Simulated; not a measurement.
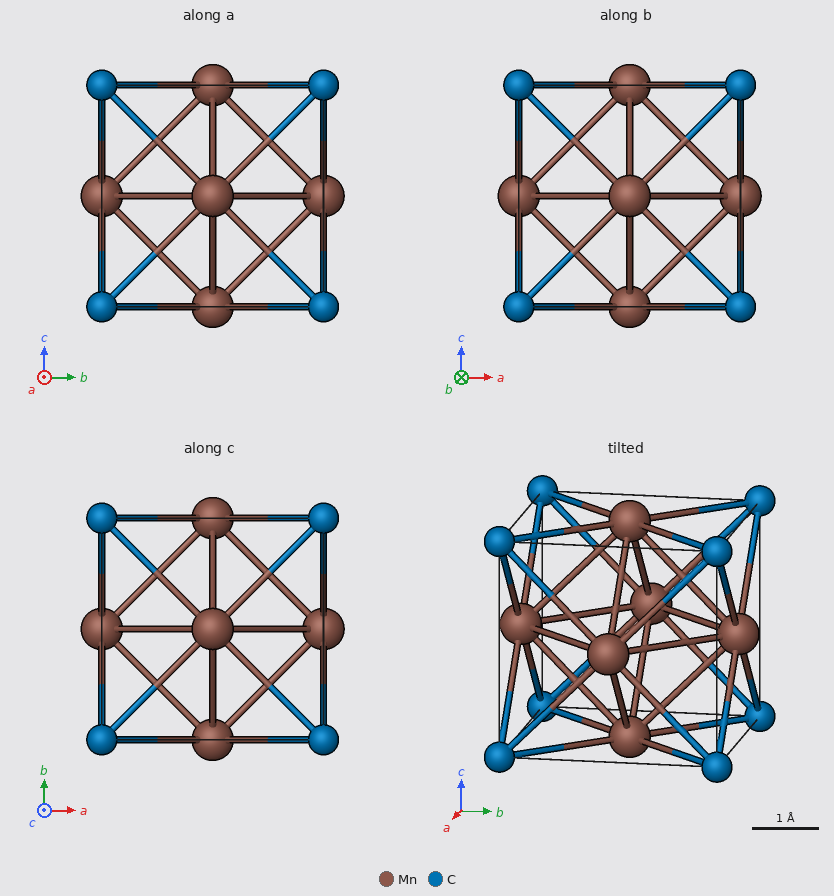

The figure gives a ball-and-stick picture of the atoms, viewed along the a axis, along the b axis, along the c axis and slightly off an axis. The outline marks the conventional unit cell.

Lattice parameters: a = 3.387 Å, b = 3.387 Å, c = 3.387 Å, α = 90.00°, β = 90.00°, γ = 90.00°.

Q: Give the structure in the form of a table of Wyckoff sites.

A: Space group Pm-3m (No. 221).
```tsv
atom	site	x	y	z
Mn	3c	0.0000	0.5000	0.5000
C	1a	0.0000	0.0000	0.0000
```

Provenance: a structure type filled with these elements by a generator (whether the compound takes this form wasn't checked). It is drawn as it came out of a relaxation with DFT PBE, scalar-relativistic, plane waves, PAW.

Time and hardware: the PBE cell relaxation behind this (4 atoms in its input) took 45 s (wall time) on one thread of Arm Neoverse V1, with a peak memory of 0.5 GiB. The host was shared, so the time is rough. The program was a development build.
